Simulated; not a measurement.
**Run report: EuCuO₂, single-point calculation (part 1 of 2)**

EuCuO₂ (R-3m, 4 atoms in the cell), computed with DFT PBE+U, scalar-relativistic, plane waves, PAW, Ueff = 6 eV on Eu f, spin-polarised.

It belongs to a series of runs on one base structure; here: coarse mesh, to find the state of the open shells.

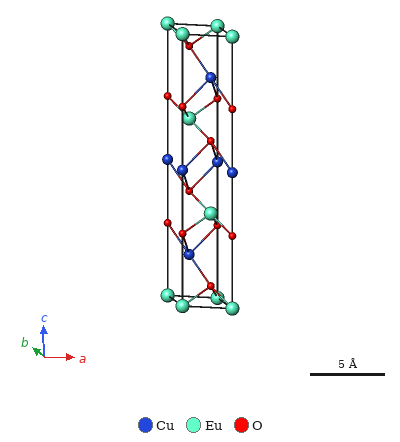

The structure (ball-and-stick view of the cell 3 times as large as that of the calculation, set on its symmetry axes, seen slightly off an axis).

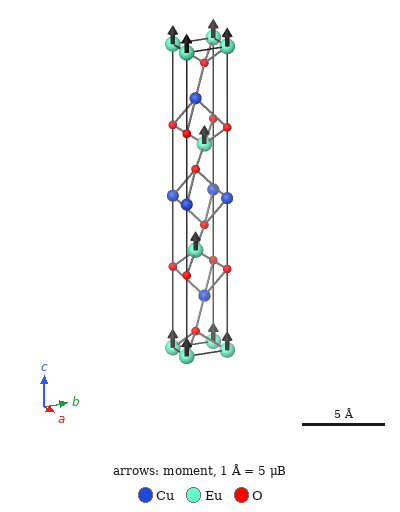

Magnetic moments of the sites as black arrows (ball-and-stick view of the cell 3 times as large as that of the calculation, set on its symmetry axes, seen slightly off an axis); small moments hardly show. The run is collinear, so the axis drawn is arbitrary. Site moments: Eu2 (5.93 μB); O3, O4 (−0.06 μB). They are counted near the atoms and needn't add up to the moment of the cell. Atoms are counted from 1 in the order of the input.

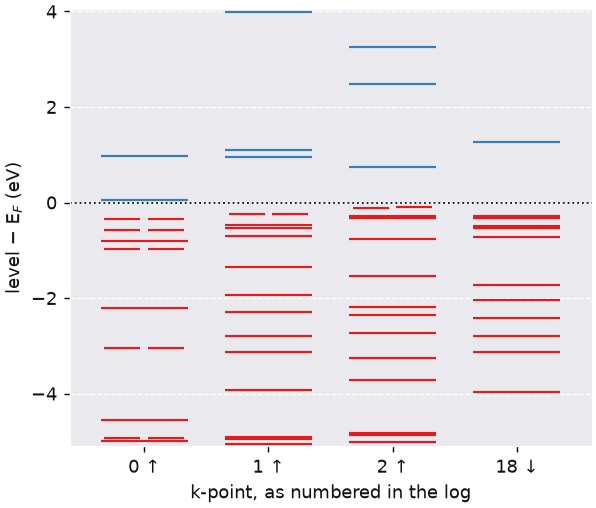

Kohn–Sham levels near the Fermi level (dotted) at the few k-points that the log prints; levels within 0.02 eV of each other stand side by side. Among these points the highest filled and lowest empty levels are 0.16 eV apart, which is the gap on the mesh.

The input and output of the run follow.

**Input**
```yaml
crystal:
  lattice:
    - [1.7283740407, 0.9978772177, 6.2746573117]
    - [-1.7283740407, 0.9978772177, 6.2746573117]
    - [0.0, -1.9957544353, 6.2746573117]
  atoms:
    - { symbol: Cu, position: [0.5, 0.5, 0.5] }
    - { symbol: Eu, position: [0.0, 0.0, 0.0], spin: 6.0 }
    - { symbol: O, position: [0.2667, 0.2667, 0.2667] }
    - { symbol: O, position: [0.7333, 0.7333, 0.7333] }
basis:
  ecutwfc: 420
  ecutrho_ratio: 4
kpoints:
  mp_grid: { grid: [5, 5, 5] }
hamiltonian:
  xc: pbe
  hubbard: { sites: [{ species: Eu, l: f, u_eff: 6.0 }] }
scf:
  occupations: { method: gaussian, width: 0.05 }
output:
  forces: true
  stress: true
  eigenvalues: true
  populations: true
  hubbard: { sites: [{ species: Eu, l: f }] }
magnetization:
  spin_polarized: true
```

Command:
```bash
dft run input.yaml --threads 4 --pin off --max-ram 6144MiB --backend cpu --events-out ev --progress --plain --runs-dir out
```

**The program's output**
```
basis.fft_grid_basis auto: the FFT boxes are laid along the combinations [[1, 0, -1], [0, 1, -1], [0, 0, 1]] of the cell's own vectors, 3.457, 3.457 and 6.584 Å long. The dense box has 24×24×45 points. Along the cell's own vectors, as sized, it would have 45×45×45, 3.52 times as many. Of the 12 symmetry operations that the crystal satisfies within crystal.symmetry.tolerance (time reversal apart; of a slab, those that keep its plane) the dense box along the cell's own vectors carries 12, and the one as laid loses 8 of those. basis.fft_grid_basis: typed keeps the cell's own vectors: state it where this run's energies or levels are differenced outside the engine with another run's, or held beside a run that keeps those vectors.
Cu: projections on atomic orbitals take those of the free atom [Ne] 3s2 3p6 3d10 4s1, of charge +0.00 (hamiltonian.pseudopotentials.projection_atoms); the dataset's partial waves leave at most 2.0e-6 of an orbital's norm unspanned inside its sphere
Eu: projections on atomic orbitals take those of the free atom [Kr 4d10] 4f7 5s2 5p6 5d0 6s2, of charge +0.00 (hamiltonian.pseudopotentials.projection_atoms); the dataset's partial waves leave at most 1.0e-3 of an orbital's norm unspanned inside its sphere
O: projections on atomic orbitals take those of the free atom [He] 2s2 2p4, of charge +0.00 (hamiltonian.pseudopotentials.projection_atoms); the dataset's partial waves leave at most 1.9e-8 of an orbital's norm unspanned inside its sphere
Engine: dft, aarch64-unknown-linux-gnu
Pseudopotentials: kind: paw
Pseudopotential: Cu, paw, valence charge 19, recommended cutoff 420 eV (normal), Cu.paw
Pseudopotential: Eu, paw, valence charge 17, recommended cutoff 420 eV (normal), Eu.paw
Pseudopotential: O, paw, valence charge 6, recommended cutoff 420 eV (normal), O.paw
Functional definition: PBE
  parameter kappa = 0.804
  parameter beta = 0.06672455060314922
  exchange = pbe_x(kappa = kappa, mu = beta*pi^2/3)
  correlation = pbe_c(beta = beta)
Crystal: 4 atoms, lattice volume = 64.932 Å³
Basis set: ecut = 420 eV, 1245 PW (Γ), FFT grids on a1−a3, a2−a3, a3, exchange–correlation on 48×48×90 points (8 copies of the dense FFT grid, shifted against one another)
Bands: 36, of which v1, the nominal top of the filled ones, is band 24 counted from 1 (23 counted from 0)
Symmetry: 12 space group operations
Space group: R-3m (ITA 166), of the structure as read, at distance tolerance 4.0e-5 Å
Magnetic group: BNS 166.97 (UNI 1327), of the structure as read, at distance tolerance 4.0e-5 Å
k-points: 19 of 125
Non-local potential: Cu, projectors of the file, l = 0: 3, l = 1: 2, l = 2: 3, l = 3: 1
Non-local potential: Eu, projectors of the file, l = 0: 3, l = 1: 2, l = 2: 2, l = 3: 3
Non-local potential: O, projectors of the file, l = 0: 2, l = 1: 2, l = 2: 1
PAW form: soft (Blöchl's): semilocal exchange-correlation on the pseudo side does not see the compensation charge
PAW one-centre angular grid: Cu, 590 points (default); XC on 64 Gauss nodes
PAW one-centre angular grid: Eu, 590 points (default); XC on 64 Gauss nodes
PAW one-centre angular grid: O, 110 points (default); XC on 64 Gauss nodes
Initial density: superposition of atomic densities (chi_scale 0.1, normalization cell, long waves kept whole (reshape's long-wave potential 1.19 eV rms))
Initial wavefunctions: pseudopotential atomic-orbital guess
Functional: x = pbe(κ = 0.804, μ = 0.2195149727645171), c = pbe(β = 0.06672455060314922)
SCF iter   1: F=—  HF=-16530.860824 eV  |F-HF|=—  |Δ(HF+E_count)|=         —  Δρ=8.07e-2 (↑8.07e-2 ↓7.32e-2)  dr2=1.63e1  dr2_m=1.31e-1  M=6.000 μB ∫|m|=6.043 μB  β_m=0.30  ethr=3.10e-3  ⟨swp⟩=4.3  Hψ=4933  notcnv=0  defer=7
preconditioner: auto → Resta (q_TF=auto, 2.594 Å⁻¹)  ε∞=5.2  [insulator: Δε(μ)=0.538 eV  Ē_g=13.898 eV  σ=0.050 eV  W_gap=0.96  n_scr=22 (ndim 8)  ℏωp=28.4 eV  f_vac=0.000  D(μ)=0.04/eV (n_scr^D=0)  ε∞_Penn≈5.2]
spin=Collinear: Resta preconditioning applied to the charge; magnetization (m = ρ↑ − ρ↓) channel mixes plain (no charge-response kernel on spin).
SCF iter   2: F=—  HF=-16527.504240 eV  |F-HF|=—  |Δ(HF+E_count)|=    3.36e0  Δρ=3.45e-2 (↑3.45e-2 ↓3.01e-2)  dr2=4.91e0  dr2_m=4.28e-2  M=6.000 μB ∫|m|=6.061 μB  β_m=0.40  ethr=3.10e-3  ⟨swp⟩=2.8  Hψ=3234  notcnv=0
SCF iter   3: F=—  HF=-16526.302948 eV  |F-HF|=—  |Δ(HF+E_count)|=    1.20e0  Δρ=1.47e-2 (↑1.47e-2 ↓1.40e-2)  dr2=1.02e0  dr2_m=7.02e-3  M=6.000 μB ∫|m|=6.087 μB  β_m=0.48  ethr=3.10e-3  ⟨swp⟩=3.9  Hψ=3138  notcnv=0
SCF iter   4: F=—  HF=-16526.072118 eV  |F-HF|=—  |Δ(HF+E_count)|=   2.31e-1  Δρ=9.78e-3 (↑9.78e-3 ↓9.71e-3)  dr2=1.31e-1  dr2_m=3.37e-4  M=6.004 μB ∫|m|=6.115 μB  β_m=0.64  ethr=2.12e-3  ⟨swp⟩=3.0  Hψ=2488  notcnv=0
SCF iter   5: F=—  HF=-16526.122541 eV  |F-HF|=—  |Δ(HF+E_count)|=   5.04e-2  Δρ=4.78e-3 (↑4.78e-3 ↓3.69e-3)  dr2=3.57e-2  dr2_m=6.40e-4  M=6.000 μB ∫|m|=6.138 μB  β_m=0.66  ethr=2.74e-4  ⟨swp⟩=2.7  Hψ=2379  notcnv=0
SCF iter   6: F=—  HF=-16526.125008 eV  |F-HF|=—  |Δ(HF+E_count)|=   2.47e-3  Δρ=1.08e-3 (↑1.08e-3 ↓1.02e-3)  dr2=2.40e-3  dr2_m=1.52e-4  M=6.002 μB ∫|m|=6.156 μB  β_m=0.77  ethr=7.44e-5  ⟨swp⟩=2.2  Hψ=2361  notcnv=0
SCF iter   7: F=—  HF=-16526.130567 eV  |F-HF|=—  |Δ(HF+E_count)|=   5.56e-3  Δρ=1.41e-3 (↑1.41e-3 ↓4.95e-4)  dr2=1.87e-3  dr2_m=2.13e-4  M=6.001 μB ∫|m|=6.179 μB  β_m=0.89  ethr=5.00e-6  ⟨swp⟩=2.1  Hψ=2507  notcnv=0
SCF iter   8: F=—  HF=-16526.131765 eV  |F-HF|=—  |Δ(HF+E_count)|=   1.20e-3  Δρ=5.01e-4 (↑5.01e-4 ↓3.01e-4)  dr2=3.77e-4  dr2_m=8.92e-6  M=6.001 μB ∫|m|=6.186 μB  β_m=0.88  ethr=3.90e-6  ⟨swp⟩=2.3  Hψ=2056  notcnv=0
SCF iter   9: F=—  HF=-16526.132083 eV  |F-HF|=—  |Δ(HF+E_count)|=   3.18e-4  Δρ=2.69e-4 (↑2.69e-4 ↓1.57e-4)  dr2=9.31e-5  dr2_m=4.46e-6  M=6.001 μB ∫|m|=6.187 μB  β_m=0.94  ethr=7.85e-7  ⟨swp⟩=2.0  Hψ=2354  notcnv=0
SCF iter  10: F=—  HF=-16524.988049 eV  |F-HF|=—  |Δ(HF+E_count)|=         —  Δρ=6.40e-2 (↑6.40e-2 ↓2.61e-3)  dr2=2.91e0  dr2_m=6.54e-1  M=5.995 μB ∫|m|=7.215 μB  β_m=0.94  ethr=1.94e-7  ⟨swp⟩=2.2  Hψ=1802  notcnv=0
Mixer restart at iter 10: flushing history
SCF iter  11: F=—  HF=-16526.744753 eV  |F-HF|=—  |Δ(HF+E_count)|=    1.76e0  Δρ=5.94e-2 (↑5.94e-2 ↓3.16e-2)  dr2=2.97e0  dr2_m=2.13e-1  M=6.000 μB ∫|m|=7.209 μB  β_m=0.73  ethr=1.94e-7  ⟨swp⟩=7.3  Hψ=8119  notcnv=1
SCF iter  12: F=—  HF=-16525.652525 eV  |F-HF|=—  |Δ(HF+E_count)|=    1.09e0  Δρ=7.43e-2 (↑7.43e-2 ↓2.08e-2)  dr2=5.08e0  dr2_m=4.80e-1  M=5.984 μB ∫|m|=7.738 μB  β_m=0.57  ethr=1.94e-7  ⟨swp⟩=5.2  Hψ=6225  notcnv=0
SCF iter  13: F=—  HF=-16525.408009 eV  |F-HF|=—  |Δ(HF+E_count)|=   2.45e-1  Δρ=2.66e-2 (↑2.66e-2 ↓5.73e-3)  dr2=5.97e-1  dr2_m=8.37e-2  M=6.000 μB ∫|m|=7.662 μB  β_m=0.48  ethr=1.94e-7  ⟨swp⟩=4.2  Hψ=5205  notcnv=0
SCF iter  14: F=—  HF=-16525.410226 eV  |F-HF|=—  |Δ(HF+E_count)|=   2.22e-3  Δρ=1.83e-2 (↑1.83e-2 ↓2.50e-3)  dr2=2.63e-1  dr2_m=4.19e-2  M=6.000 μB ∫|m|=7.645 μB  β_m=0.74  ethr=1.94e-7  ⟨swp⟩=5.1  Hψ=5830  notcnv=0
SCF iter  15: F=—  HF=-16525.450443 eV  |F-HF|=—  |Δ(HF+E_count)|=   4.02e-2  Δρ=9.30e-3 (↑9.30e-3 ↓2.46e-3)  dr2=8.98e-2  dr2_m=7.93e-3  M=6.000 μB ∫|m|=7.608 μB  β_m=0.72  ethr=1.94e-7  ⟨swp⟩=3.1  Hψ=3797  notcnv=0
SCF iter  16: F=—  HF=-16525.480944 eV  |F-HF|=—  |Δ(HF+E_count)|=   3.05e-2  Δρ=2.10e-3 (↑2.10e-3 ↓9.39e-4)  dr2=4.91e-3  dr2_m=4.39e-4  M=6.000 μB ∫|m|=7.564 μB  β_m=0.77  ethr=1.94e-7  ⟨swp⟩=3.4  Hψ=3981  notcnv=0
SCF iter  17: F=—  HF=-16525.518867 eV  |F-HF|=—  |Δ(HF+E_count)|=   3.79e-2  Δρ=6.47e-3 (↑6.47e-3 ↓2.19e-4)  dr2=3.05e-2  dr2_m=6.34e-3  M=6.000 μB ∫|m|=7.487 μB  β_m=0.30  ethr=1.94e-7  ⟨swp⟩=2.6  Hψ=2956  notcnv=0  recentre
SCF iter  18: F=—  HF=-16525.527386 eV  |F-HF|=—  |Δ(HF+E_count)|=   8.52e-3  Δρ=4.48e-3 (↑4.48e-3 ↓4.13e-4)  dr2=1.61e-2  dr2_m=2.85e-3  M=6.000 μB ∫|m|=7.468 μB  β_m=0.85  ethr=1.94e-7  ⟨swp⟩=3.6  Hψ=3695  notcnv=0
SCF iter  19: F=—  HF=-16525.539161 eV  |F-HF|=—  |Δ(HF+E_count)|=   1.18e-2  Δρ=1.40e-3 (↑1.40e-3 ↓2.81e-4)  dr2=1.48e-3  dr2_m=2.28e-4  M=6.000 μB ∫|m|=7.438 μB  β_m=0.85  ethr=1.94e-7  ⟨swp⟩=3.8  Hψ=4327  notcnv=0
SCF iter  20: F=—  HF=-16525.534485 eV  |F-HF|=—  |Δ(HF+E_count)|=   4.68e-3  Δρ=1.34e-3 (↑1.34e-3 ↓5.52e-5)  dr2=1.37e-3  dr2_m=2.67e-4  M=6.000 μB ∫|m|=7.457 μB  β_m=0.80  ethr=1.94e-7  ⟨swp⟩=3.3  Hψ=3492  notcnv=0
SCF iter  21: F=—  HF=-16525.535530 eV  |F-HF|=—  |Δ(HF+E_count)|=   1.04e-3  Δρ=4.99e-4 (↑4.99e-4 ↓2.24e-5)  dr2=1.74e-4  dr2_m=3.94e-5  M=6.000 μB ∫|m|=7.454 μB  β_m=0.56  ethr=1.94e-7  ⟨swp⟩=2.3  Hψ=2422  notcnv=0
SCF iter  22: F=—  HF=-16525.537584 eV  |F-HF|=—  |Δ(HF+E_count)|=   2.05e-3  Δρ=4.37e-4 (↑4.37e-4 ↓1.42e-5)  dr2=1.37e-4  dr2_m=2.98e-5  M=6.000 μB ∫|m|=7.448 μB  β_m=0.42  ethr=1.94e-7  ⟨swp⟩=2.0  Hψ=2391  notcnv=0
Initial density: handed on by an earlier stage of this run
```

The PBE+U single point behind this (4 atoms in its input) took 20 s (wall time) on 4 threads of Arm Neoverse N1, with a peak memory of 0.46 GiB. The host was shared, and the program was a development build.
